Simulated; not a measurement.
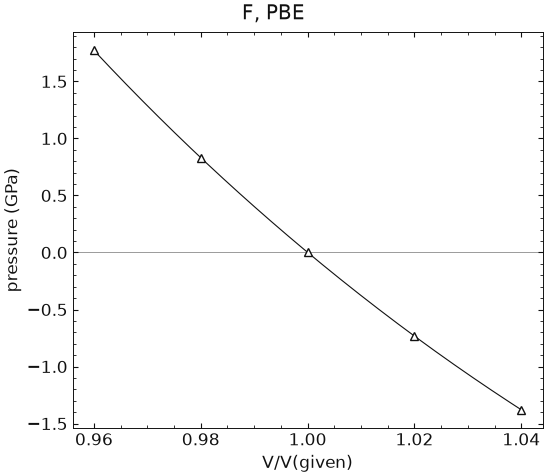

The picture above shows the pressure against V/V(given) for F, space group Fd-3m (No. 227).

Cell as given: a = 3.447 Å, b = 3.447 Å, c = 3.447 Å, α = 60.00°, β = 60.00°, γ = 60.00°; 2 atoms.

Calculation: periodic Kohn-Sham DFT of a crystal at fixed atoms, scaled to the stated factor times the given cell; pressure positive in compression. Level: PBE.

method frozen-core PAW; relativity scalar; k mesh 16×16×16; occupations Fermi–Dirac; smearing width 0.05 eV; wave cutoff 420 eV; PAW set soft_2.

V(given) is 14.47 Å³/atom.

What does the pressure do across the range?

Answer. It falls from 1.772 GPa at V/V(given) 0.96 to −1.379 GPa at 1.04, and changes sign near 1.00.

What does the calculation give for the volume at zero pressure from a fit of the pressures?

Answer. 14.5 Å³/atom.

The computed values:

```json
{"V/V(given)": "0.96", "pressure (GPa)": "1.772"}
{"V/V(given)": "0.98", "pressure (GPa)": "0.831"}
{"V/V(given)": "1.00", "pressure (GPa)": "0.001"}
{"V/V(given)": "1.02", "pressure (GPa)": "-0.733"}
{"V/V(given)": "1.04", "pressure (GPa)": "-1.379"}
```

Time and hardware: 5 timed runs behind this (inputs of 2 atoms) took 3 to 12 s of wall time each (median 4 s), on one thread (processor not recorded). Launch command: `dft run input.yaml --threads 1 --pin off --max-ram 2048MiB --backend cpu --events-out ev --progress --plain --runs-dir out`. The program was a development build.
